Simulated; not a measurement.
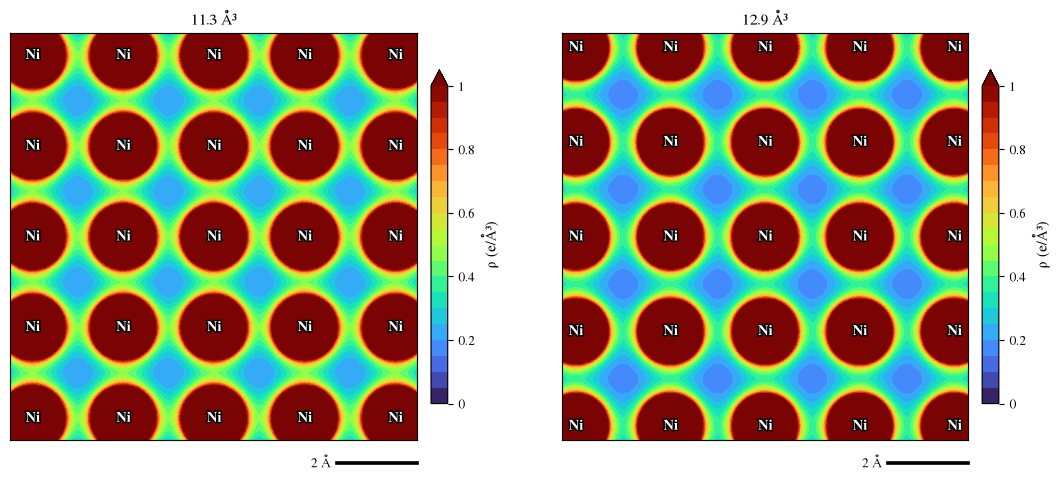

Ni. The valence electron density of cells scaled evenly to different volumes (given per atom above each panel), on the (001) plane of each (indices in the axes of the cell below), at one length scale and on one colour scale.

A generated structure, not necessarily the stable one; computed without spin polarisation.

Level of theory: DFT, revPBE, plane waves (420 eV) with PAW, scalar-relativistic.

The density is the valence pseudo-density of a PAW calculation; it isn't the true density close to the nuclei.

The largest cell:

```
Ni
1.0
     2.34470    0.00000    0.00000
     0.00000    2.34470    0.00000
     0.00000    0.00000    2.34470
Ni
1
Cartesian
  0.0000 0.0000 0.0000
```

| volume (Å³/atom) | Ni–Ni contact in the plane (Å) | ρ at its midpoint (e/Å³) | pressure (GPa) | 
| --- | --- | --- | --- |
| 11.34 | 2.247 | 0.449 | 23.2 | 
| 12.37 | 2.313 | ? | ? | 
| 12.89 | 2.345 | 0.361 | −0.1 | 

### Estimate the missing row, and compare with the calculation.

Over the known rows ln ρ falls by 2.23 per Å of Ni–Ni distance (the line through the two), which gives 0.388 e/Å³ at 2.313 Å; the calculation gives 0.387 e/Å³. For the pressure, a straight line in volume between the neighbouring rows gives 7.7 GPa; the calculation gives 5.9, lower because pressure rises ever faster on compression.

Time and hardware: 3 timed runs behind this (revPBE equation of state) needed 0.82 to 0.84 s of wall time each, on 2 threads of Arm Neoverse V2. The hosts were shared, and the program was a development build.
